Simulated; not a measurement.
# Run report: Sn7O16, geometry relaxation (part 3 of 3)

Continued. System: Sn7O16 (23 atoms in the cell). Method: DFT PBE, scalar-relativistic, plane waves, PAW, no spin polarisation; cutoff 420 eV, 2×2×2 k-mesh, Gaussian smearing of 0.1 eV. The structure was built on a prototype by a generator; it need not be a known phase. It belongs to a series of runs on one base structure; here: 1 of 8 Sn atoms taken out at random.

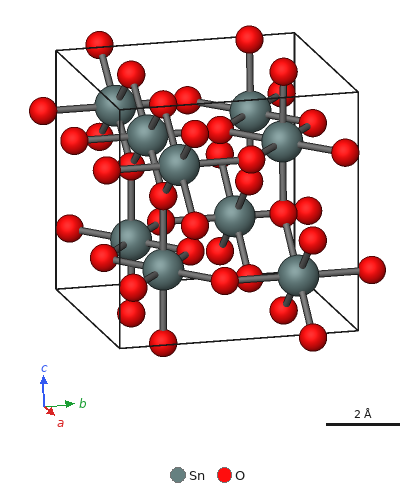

**Figure 1.** The geometry at step 4 of the log (ball-and-stick view of the cell of the calculation, seen slightly off an axis; bonded neighbours outside the cell are drawn too).

### Output, continued
```
  k-point 3: bands = ["-13.9309", "-13.9138", "-13.8321", "-13.8125", "-13.7152", "-13.5739", "-13.5028", "-13.3944", "-13.3818", "-13.3236", "-13.2944", "-13.2803", "-13.1762", "-13.1632", "-13.1576", "-13.1476", "-13.1160", "-13.1076", "-13.0970", "-13.0821", "-13.0688", "-13.0354", "-13.0234", "-13.0143", "-13.0035", "-12.9879", "-12.9638", "-12.9182", "-12.9026", "-12.8884", "-12.8784", "-12.8426", "-12.6823", "-12.6716", "-12.6393", "-11.3200", "-10.7158", "-10.6239", "-10.4312", "-10.2897", "-10.0672", "-9.9026", "-9.5021", "-9.3258", "-9.2422", "-9.1381", "-8.8780", "-8.8063", "-8.6033", "-8.3758", "-8.2719", "-0.4749", "-0.3034", "0.0103", "0.4751", "0.9505", "1.0631", "2.1827", "2.3119", "2.5558", "2.6564", "2.8285", "2.8789", "3.1348", "3.2214", "3.2498", "3.4181", "3.7178", "3.8682", "4.1341", "4.2114", "4.4329", "4.6288", "4.6623", "4.8848", "4.9447", "5.1561", "5.2064", "5.2877", "5.4217", "5.5028", "5.5863", "5.6822", "5.7257", "5.7751", "5.8372", "5.9520", "5.9944", "6.0646", "6.0869", "6.2062", "6.2769", "6.3311", "6.3781", "6.4452", "6.4834", "6.6288", "6.7161", "6.7538", "9.8399", "11.4224", "11.6532", "11.8863", "12.1990", "12.6186", "13.2528", "14.0988", "14.1574", "14.5870", "15.3575", "15.5440", "15.8546", "16.1719", "16.2152", "16.6608", "16.7643", "17.0442", "17.1489", "17.2561", "17.4925"]
--- Relaxed structure (4 steps of the walk, 4 accepted, 1 SCFs on fresh bases) ---
  F+E_penalty+E_count = -51235.49169797 eV   max|allowed force component| = 1.773e-2 eV/Å   (the final SCF, on the basis selected at the relaxed cell)
  cell:  # Å, volume = 306.1021 Å³
    - [6.497433420766293, 0.0027167174999986, -0.000999288519221594]
    - [0.0028637304854119815, 6.86902028590097, 0.000851949357162912]
    - [-0.0010533738764947436, 0.0008519571714357466, 6.8585088943683346]
  atoms:
    - { symbol: Sn, position: [-9.742430472039315e-5, 0.749048086790627, 0.2497207900484264] }
    - { symbol: Sn, position: [0.4996856672647592, 0.24910551340885798, 0.7499286636667694] }
    - { symbol: Sn, position: [0.9996506489370686, 0.24890693963030897, 0.7500612231935195] }
    - { symbol: Sn, position: [0.24773488989368792, 0.24901106936125578, 0.24980960696220222] }
    - { symbol: Sn, position: [0.7483448643511219, 0.7491062311913572, 0.749056287051127] }
    - { symbol: Sn, position: [0.7516657997744364, 0.2492317907326565, 0.25019175612181777] }
    - { symbol: Sn, position: [0.2508041561780766, 0.7489164264776405, 0.7511080503616828] }
    - { symbol: O, position: [0.24889675402154726, 0.24893551250151402, 0.9421516968083335] }
    - { symbol: O, position: [0.7676155881454855, 0.7490171593258402, 0.4520022556525702] }
    - { symbol: O, position: [0.4995258919910452, 0.4302900841569936, 0.2503069220340591] }
    - { symbol: O, position: [0.9995047669694999, 0.9462825985246409, 0.7500300622249969] }
    - { symbol: O, position: [0.7505853276266027, 0.24892179968449127, 0.9423786248500294] }
    - { symbol: O, position: [0.230749717155973, 0.7483100527382621, 0.4539773691781122] }
    - { symbol: O, position: [0.4998696158920901, 0.06786753011190498, 0.25009533555495833] }
    - { symbol: O, position: [0.9994881055377443, 0.5516347089236514, 0.7505482579271037] }
    - { symbol: O, position: [-0.0003686624942742953, 0.4408137837858448, 0.24987574846046698] }
    - { symbol: O, position: [0.4994704178327825, 0.9435986801693717, 0.7496289862855836] }
    - { symbol: O, position: [0.9998245689978696, 0.05729022191610561, 0.25013367806269665] }
    - { symbol: O, position: [0.49978009110823857, 0.5545386735896768, 0.7500148034954562] }
    - { symbol: O, position: [0.7505644457421813, 0.24912918213880614, 0.5577989903997819] }
    - { symbol: O, position: [0.23245690146866618, 0.748873947745812, 0.04798211604150117] }
    - { symbol: O, position: [0.24862480316018873, 0.24908939111478565, 0.5576518334763855] }
    - { symbol: O, position: [0.7683920134499288, 0.7493468165795946, 0.046258991142419714] }
```

### Trajectory as extended XYZ (Å, eV, eV/Å), 4 of the 5 frames kept, from step=1 to step=5
```
23
Lattice="6.4765 0.0000 0.0000 0.0000 6.8270 0.0000 0.0000 0.0000 6.8270" Properties=species:S:1:pos:R:3:forces:R:3 step=1 energy=-51235.10056 pressure_GPa=0.08
Sn    0.0237    5.1085    1.7215   -0.1459  -0.0100  -0.1118
Sn    3.2159    1.7325    5.1122    0.5328  -0.5474   0.6556
Sn    6.4704    1.7194    5.0943   -0.0209  -0.5884   0.4043
Sn    1.5990    1.6871    1.7048    0.9683  -0.0652  -0.1304
Sn    4.8198    5.1416    5.1231    0.2304  -0.3902  -0.0078
Sn    4.8590    1.7170    1.7012   -0.6642  -0.2391   0.1765
Sn    1.6035    5.1003    5.1844    0.3985   0.0415  -0.5632
O     1.5810    1.6729    6.4252    0.3205   0.0684   0.0706
O     4.8831    5.1092    3.0313    0.4712  -0.0232   0.4770
O     3.2477    3.0263    1.6878   -0.2489  -0.7618   0.0203
O     6.4733    6.4252    5.1149   -0.0758   0.5093  -0.0455
O     4.8580    1.7086    6.4491   -0.1577  -0.0729  -0.3370
O     1.5989    5.0885    3.0442   -0.3532   0.0499   0.8972
O     3.2330    0.3689    1.7247   -0.0024   0.8468  -0.0349
O     6.4620    3.7592    5.1010   -0.0618   0.5227   0.0783
O     0.0121    2.9821    1.6691   -0.0861   0.5862   0.2062
O     3.2335    6.4333    5.0916   -0.3117   0.4721   0.1196
O     6.4546    0.3959    1.6621    0.1398  -0.2914   0.2965
O     3.2315    3.7876    5.1251   -0.0670   0.1428   0.0665
O     4.8494    1.7234    3.8426    0.0580  -0.1003  -0.8267
O     1.6400    5.1272    0.4104   -0.5578  -0.0387  -0.3537
O     1.6576    1.7231    3.8098   -0.7523  -0.0802  -0.4438
O     4.9024    5.1105    0.3920    0.3861  -0.0311  -0.6137
23
Lattice="6.4659 0.0039 -0.0161 0.0041 6.8797 0.0040 -0.0170 0.0040 6.8974" Properties=species:S:1:pos:R:3:forces:R:3 step=2 energy=-51235.41226 pressure_GPa=-0.70
Sn    0.0117    5.1514    1.7495   -0.0619  -0.0300  -0.1090
Sn    3.2130    1.7389    5.1386    0.1110  -0.2409   0.1767
Sn    6.4437    1.7393    5.1506    0.1354  -0.2983   0.0273
Sn    1.5916    1.7072    1.7108    0.4418  -0.0146   0.0002
Sn    4.8123    5.1825    5.1626    0.1571  -0.2080  -0.0483
Sn    4.8623    1.7199    1.6921   -0.2998  -0.0918   0.2002
Sn    1.5951    5.1633    5.2219    0.2222   0.0094  -0.2958
O     1.5985    1.7084    6.4875   -0.1204   0.0212  -0.0472
O     4.9404    5.1436    3.1075    0.1096  -0.0036   0.0586
O     3.2331    2.9759    1.6893   -0.1026  -0.1736   0.0526
O     6.4483    6.5110    5.1459   -0.0312   0.2908   0.0753
O     4.8269    1.7031    6.4928    0.1392   0.0438  -0.3152
O     1.5121    5.1559    3.1499   -0.0787  -0.0093   0.1995
O     3.2260    0.4478    1.7120    0.0347   0.1954   0.0172
O     6.4501    3.8087    5.1571   -0.1287   0.0603   0.0489
O     0.0046    3.0329    1.7313   -0.0585  -0.0211  -0.0494
O     3.2199    6.5050    5.1597   -0.1658   0.0500   0.0461
O     6.4581    0.3857    1.7260   -0.0039   0.1454  -0.0762
O     3.2144    3.8196    5.1747    0.0026   0.1914   0.0048
O     4.8476    1.7115    3.8243   -0.0858   0.0578  -0.0154
O     1.5412    5.1666    0.3610   -0.1834  -0.0124   0.0599
O     1.6041    1.7190    3.8291   -0.1771   0.0210   0.0475
O     4.9688    5.1396    0.3194    0.1443   0.0169  -0.0581
23
Lattice="6.4974 0.0027 -0.0010 0.0029 6.8690 0.0009 -0.0011 0.0009 6.8585" Properties=species:S:1:pos:R:3:forces:R:3 step=4 energy=-51235.46801 pressure_GPa=0.00
Sn    0.0012    5.1454    1.7134   -0.0038   0.0025   0.0108
Sn    3.2466    1.7131    5.1431   -0.0023  -0.0052  -0.0012
Sn    6.4951    1.7131    5.1435    0.0007   0.0057  -0.0011
Sn    1.6101    1.7113    1.7133   -0.0117  -0.0020   0.0125
Sn    4.8637    5.1483    5.1373   -0.0070  -0.0001   0.0012
Sn    4.8843    1.7142    1.7154    0.0138  -0.0128  -0.0134
Sn    1.6309    5.1456    5.1519    0.0046   0.0033  -0.0124
O     1.6169    1.7114    6.4617   -0.0035   0.0008   0.0178
O     4.9892    5.1475    3.0999   -0.0018  -0.0004   0.0074
O     3.2466    2.9572    1.7166   -0.0074   0.0052  -0.0038
O     6.4961    6.5034    5.1439    0.0053  -0.0008   0.0004
O     4.8766    1.7127    6.4628   -0.0025   0.0003   0.0071
O     1.5009    5.1412    3.1140   -0.0018   0.0033  -0.0098
O     3.2478    0.4678    1.7148    0.0072   0.0001   0.0003
O     6.4949    3.7925    5.1471    0.0060   0.0027  -0.0059
O    -0.0014    3.0282    1.7142   -0.0007  -0.0080  -0.0015
O     3.2472    6.4836    5.1416    0.0013  -0.0026   0.0040
O     6.4962    0.3965    1.7146   -0.0004   0.0096  -0.0024
O     3.2481    3.8111    5.1440   -0.0016  -0.0030   0.0009
O     4.8769    1.7138    3.8251    0.0031  -0.0006  -0.0106
O     1.5125    5.1447    0.3295    0.0022   0.0013   0.0023
O     1.6155    1.7122    3.8246    0.0016   0.0004  -0.0054
O     4.9947    5.1494    0.3171   -0.0013  -0.0005   0.0030
23
Lattice="6.4974 0.0027 -0.0010 0.0029 6.8690 0.0009 -0.0011 0.0009 6.8585" Properties=species:S:1:pos:R:3:forces:R:3 step=5 energy=-51235.49170 pressure_GPa=0.11
Sn    0.0012    5.1454    1.7134   -0.0038   0.0024   0.0109
Sn    3.2466    1.7131    5.1431   -0.0023  -0.0051  -0.0012
Sn    6.4951    1.7131    5.1435    0.0007   0.0058  -0.0012
Sn    1.6101    1.7113    1.7133   -0.0117  -0.0009   0.0125
Sn    4.8637    5.1483    5.1373   -0.0071   0.0000   0.0004
Sn    4.8843    1.7142    1.7154    0.0137  -0.0116  -0.0133
Sn    1.6309    5.1456    5.1519    0.0046   0.0031  -0.0119
O     1.6169    1.7114    6.4617   -0.0036   0.0007   0.0177
O     4.9892    5.1475    3.0999   -0.0015  -0.0003   0.0072
O     3.2466    2.9572    1.7166   -0.0073   0.0048  -0.0039
O     6.4961    6.5034    5.1439    0.0054  -0.0013   0.0005
O     4.8766    1.7127    6.4628   -0.0024   0.0003   0.0070
O     1.5009    5.1412    3.1140   -0.0019   0.0034  -0.0102
O     3.2478    0.4678    1.7148    0.0071  -0.0013   0.0003
O     6.4949    3.7925    5.1471    0.0060   0.0032  -0.0059
O    -0.0014    3.0282    1.7142   -0.0006  -0.0082  -0.0015
O     3.2472    6.4836    5.1416    0.0014  -0.0030   0.0041
O     6.4962    0.3965    1.7146   -0.0005   0.0098  -0.0024
O     3.2481    3.8111    5.1440   -0.0017  -0.0026   0.0009
O     4.8769    1.7138    3.8251    0.0032  -0.0006  -0.0106
O     1.5125    5.1447    0.3295    0.0018   0.0014   0.0025
O     1.6155    1.7122    3.8246    0.0016   0.0004  -0.0053
O     4.9947    5.1494    0.3171   -0.0012  -0.0004   0.0034
```

The run was set up as follows.

### Input file
```yaml
crystal:
  lattice:
    - [6.4765079092, 0.0, 0.0]
    - [0.0, 6.8269789327, 0.0]
    - [0.0, 0.0, 6.8270415513]
  atoms:
    - { symbol: Sn, position: [0.0036627992, 0.7482757255, 0.2521528766] }
    - { symbol: Sn, position: [0.4965556175, 0.2537725988, 0.7488204104] }
    - { symbol: Sn, position: [0.9990603492, 0.2518499907, 0.7462003432] }
    - { symbol: Sn, position: [0.2468932, 0.2471169098, 0.2497134867] }
    - { symbol: Sn, position: [0.7441992665, 0.7531294673, 0.7504118756] }
    - { symbol: Sn, position: [0.7502543336, 0.2515086362, 0.249183269] }
    - { symbol: Sn, position: [0.2475904874, 0.7470837113, 0.7593959069] }
    - { symbol: O, position: [0.2441151364, 0.2450439438, 0.9411412111] }
    - { symbol: O, position: [0.7539780546, 0.7483842109, 0.4440079205] }
    - { symbol: O, position: [0.5014541627, 0.4432795427, 0.2472246057] }
    - { symbol: O, position: [0.9995079083, 0.9411545286, 0.7492099573] }
    - { symbol: O, position: [0.7500936689, 0.2502783169, 0.9446449871] }
    - { symbol: O, position: [0.2468798709, 0.7453468816, 0.4459104531] }
    - { symbol: O, position: [0.4991824936, 0.0540343892, 0.2526323678] }
    - { symbol: O, position: [0.99775435, 0.5506398639, 0.7471715611] }
    - { symbol: O, position: [0.0018747649, 0.4368124215, 0.2444837801] }
    - { symbol: O, position: [0.4992605435, 0.9423408743, 0.7457997482] }
    - { symbol: O, position: [0.9966118775, 0.057987326, 0.2434617919] }
    - { symbol: O, position: [0.4989581924, 0.5547936721, 0.750707331] }
    - { symbol: O, position: [0.7487720723, 0.252439523, 0.5628553368] }
    - { symbol: O, position: [0.2532254798, 0.7510247475, 0.0601117509] }
    - { symbol: O, position: [0.2559329502, 0.2523995227, 0.5580489767] }
    - { symbol: O, position: [0.7569513693, 0.7485693963, 0.0574221013] }
  symmetry: { detect: false }
basis:
  ecutwfc: 420
kpoints:
  mp_grid: { grid: [2, 2, 2], shift: [0.5, 0.5, 0.5] }
hamiltonian:
  xc: pbe
scf:
  occupations: { method: gaussian, width: 0.1 }
  lower_state_search: "off"
output:
  forces: true
  stress: true
  eigenvalues: true
relax:
  adjacent_minimum: "off"
  f_tol: 0.04
  max_steps: 50
  cell: { stress_tol: 0.3 }
```

Run as:
```bash
dft run input.yaml --threads 4 --pin off --max-ram 9216MiB --backend cpu --events-out ev --progress --plain --runs-dir out
```

### Results in brief

```json
{"quantity": "outcome", "value": "converged"}
{"quantity": "space group (tolerance 0.01 Å)", "value": "P1 (1) → P-1 (2)"}
{"quantity": "electrons treated", "value": "194"}
{"quantity": "free energy", "value": "−51235.4917 eV"}
{"quantity": "Fermi energy", "value": "6.663 eV"}
{"quantity": "gap on the k-point mesh", "value": "0.09 eV"}
{"quantity": "pressure", "value": "0.11 GPa"}
{"quantity": "final volume", "value": "306.10 Å³"}
{"quantity": "largest force (length of the vector) at the end", "value": "0.022 eV/Å"}
{"quantity": "final cell", "value": "a = 6.497 Å, b = 6.869 Å, c = 6.859 Å, α = 89.99°, β = 90.02°, γ = 89.95°"}
{"quantity": "hardware", "value": "4 threads of Arm Neoverse V1, 24 GiB of memory available, shared host"}
{"quantity": "wall time", "value": "45 s (CPU time 2.9 min)"}
{"quantity": "peak memory", "value": "0.95 GiB"}
```

### Remarks

The k-point mesh is coarse (a preliminary or cheap run), so energies and forces are approximate. The mesh needn't hold the band edges, so the true gap of this method can differ.
